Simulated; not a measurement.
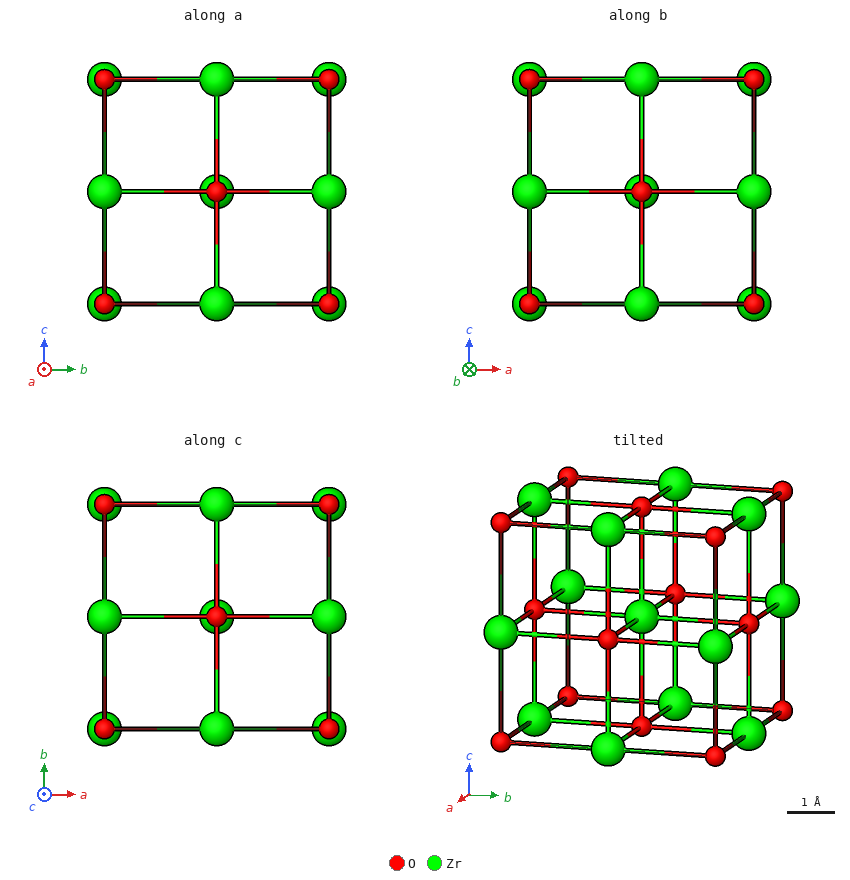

The image is a ball-and-stick drawing of a crystal, viewed along the a axis, along the b axis, along the c axis and slightly off an axis. The frame is the conventional unit cell; atoms at its boundary are shown with their periodic copies.

Lattice parameters: a = 4.7811 Å, b = 4.7811 Å, c = 4.7811 Å, α = 90.000°, β = 90.000°, γ = 90.000°.

**Reconstruct the structure as a CIF in P1 with every atom of the cell.**

```cif
data_structure
_symmetry_space_group_name_H-M 'P 1'
_symmetry_Int_Tables_number 1
_cell_length_a 4.7811
_cell_length_b 4.7811
_cell_length_c 4.7811
_cell_angle_alpha 90.000
_cell_angle_beta 90.000
_cell_angle_gamma 90.000
_cell_volume 109.29
loop_
_atom_site_label
_atom_site_type_symbol
_atom_site_fract_x
_atom_site_fract_y
_atom_site_fract_z
_atom_site_occupancy
O1 O 0.0000 0.0000 0.0000 1
Zr1 Zr 0.5000 0.0000 0.0000 1
O2 O 0.0000 0.5000 0.5000 1
Zr2 Zr 0.5000 0.5000 0.5000 1
O3 O 0.5000 0.0000 0.5000 1
Zr3 Zr 0.0000 0.0000 0.5000 1
O4 O 0.5000 0.5000 0.0000 1
Zr4 Zr 0.0000 0.5000 0.0000 1
```

About the cell: it is a generated cell, made by putting these elements into a known structure type (the compound may or may not exist in this form), and it is unrelaxed. It was run through an electronic-structure code as a DFT input.

At this level of theory the cell isn't at rest (stretched, at -24 GPa), so its distances can differ from those at equilibrium, the more so the softer the solid.

The run behind this (2 atoms in its input) needed 8 s of wall time on 2 threads (processor not recorded). The program was a development build.
